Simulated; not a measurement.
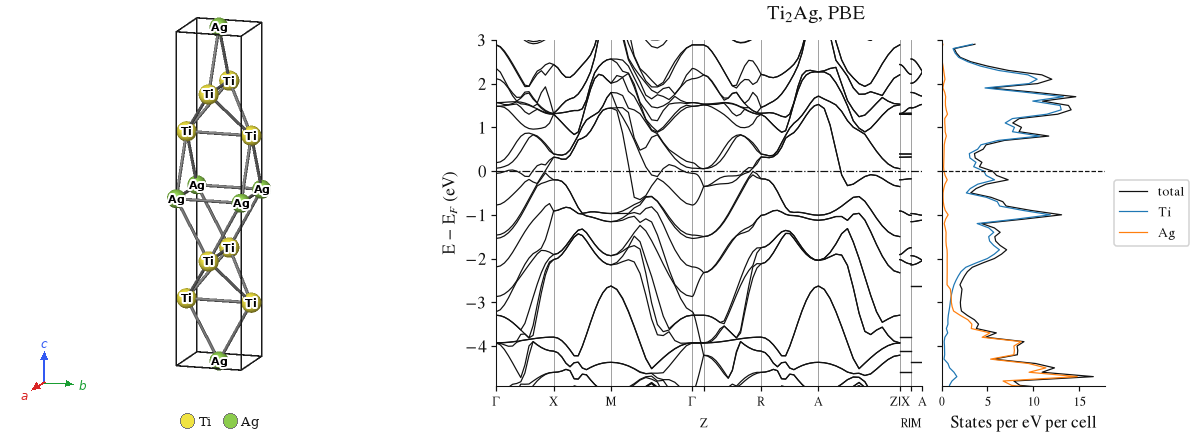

Band structure and density of states of Ti₂Ag, space group P4_2/nmc (No. 137), 6 atoms in the cell, beside the structure. DFT PBE, scalar-relativistic, plane waves, PAW, no spin polarisation, 14×14×4 k mesh, 420 eV cutoff. Energies are counted from the Fermi level. The partial curves are projected on Löwdin-orthogonalised atomic shells.

A metal: bands cross the Fermi level along this path. At Γ the nearest levels lie 0.05 eV below and 0.07 eV above the Fermi level. The density of states at the Fermi level is about 5.5 per eV and cell (mean within 0.25 eV), or 0.91 per atom. By projected weight, the states within 0.3 eV of the Fermi level are Ti almost alone.

The structure is an invented one, so it need not be a known or stable phase.

Time and hardware: the PBE single point behind this (6 atoms in its input) took 97 s of wall time on one thread of Arm Neoverse V2, with a peak memory of 0.82 GiB. The host was shared, and the program was a development build.
